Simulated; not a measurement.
System: PtS₂, space group R-3m (No. 166) (cell built by us, not taken from a database).

Input file:
```
crystal:
  lattice:
    - [1.7644428793, 1.0187015713, 5.5230471123]
    - [-1.7644428793, 1.0187015713, 5.5230471123]
    - [0.0, -2.0374031427, 5.5230471123]
  atoms:
    - { symbol: Pt, position: [0.0, 0.0, 0.0] }
    - { symbol: S, position: [0.2583047974, 0.2583047974, 0.2583047974] }
    - { symbol: S, position: [0.7416952026, 0.7416952026, 0.7416952026] }
kpoints:
  mp_grid: { grid: [8, 8, 8] }
hamiltonian:
  xc: r2scan
scf:
  occupations: { method: fixed }
dielectric: {}
```

Run as:
```bash
dft run input.yaml --threads 2 --pin off --max-ram 2211MiB --backend cpu --events-out ev --progress --plain --runs-dir out
```

Calculation: Born effective charges by linear response at the zone centre, in units of the proton charge, Cartesian axes of the given cell; DFT, r2SCAN, plane waves, PAW. Level: r2SCAN, no spin polarisation.

periodic directions 3; potentials PAW; wave cutoff 500 eV; k mesh 8×8×8.

What does the calculation give for the mean Born effective charge of each atom? The cases: Pt; S 1; S 2.

The largest in size is that of Pt, 1.85 e, and the charges add up to 0.00 e. Pt is the most anisotropic: its diagonal components run from 0.02 to 2.77 e. The Born charge xx, in e, is 2.770 for Pt, −1.385 for S 1 and −1.385 for S 2. The Born charge zz, in e, is 0.017 for Pt, −0.009 for S 1 and −0.009 for S 2.

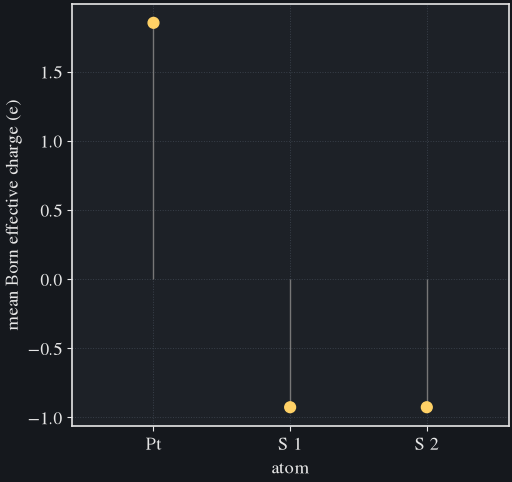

Timing: the run behind this (3 atoms in its input) took 5.7 min on 2 threads of Arm Neoverse V1, with a peak memory of 2 GiB. The host was shared with other jobs. The program was a development build.
